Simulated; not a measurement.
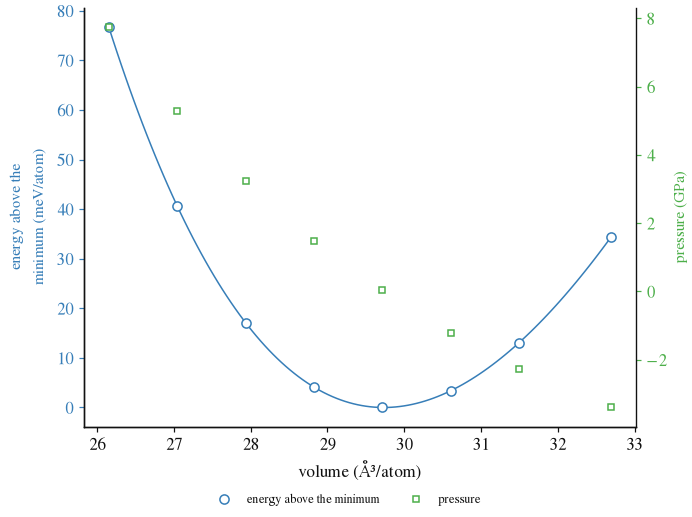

Figure. Energy above the minimum and pressure against volume for CdSe, space group F-43m (No. 216) (cell built by us, not taken from a database).

A third-order Birch–Murnaghan fit gives V0 = 29.73 Å³/atom, B0 = 44.7 GPa and B′ = 4.7. The energy above the minimum is 76.8 meV/atom at volume 26.151 Å³/atom and 34.3 meV/atom at 32.688 Å³/atom; the lowest computed point is at volume 29.717 Å³/atom (0.0 meV/atom). The pressure falls from 7.76 GPa at volume 26.151 Å³/atom to −3.40 GPa at 32.688 Å³/atom, and changes sign near 29.7 Å³/atom.

Calculation: third-order Birch-Murnaghan fit to density functional energies at scaled volumes of the given relaxed cell, shape and atoms relaxed at each volume; energies count from the fitted minimum; plane waves with PAW datasets, Γ-centred k mesh. Level: PBE, no spin polarisation.

wave cutoff 420 eV; k mesh 12×12×12; occupations Gaussian; smearing width 0.02 eV.

Structure:
```
Cd Se
1.0
    -2.19099    2.19099    3.09519
     2.19099   -2.19099    3.09519
     2.19099    2.19099   -3.09519
Cd Se
1 1
Direct
  0.00000 0.00000 0.00000
  0.25000 0.75000 0.50000
```

Limits of the calculation: a crossing between the sampled k points may be missed.

Wall time of the runs with 2 atoms in the input, where recorded: PBE fixed-volume relaxation (7 runs), 27 to 37 s each; PBE cell relaxation, 57 s. They ran on one thread of Arm Neoverse V2. The times give a sense of scale, and aren't a controlled comparison. The hosts were shared, so the times are rough. The program was a development build.
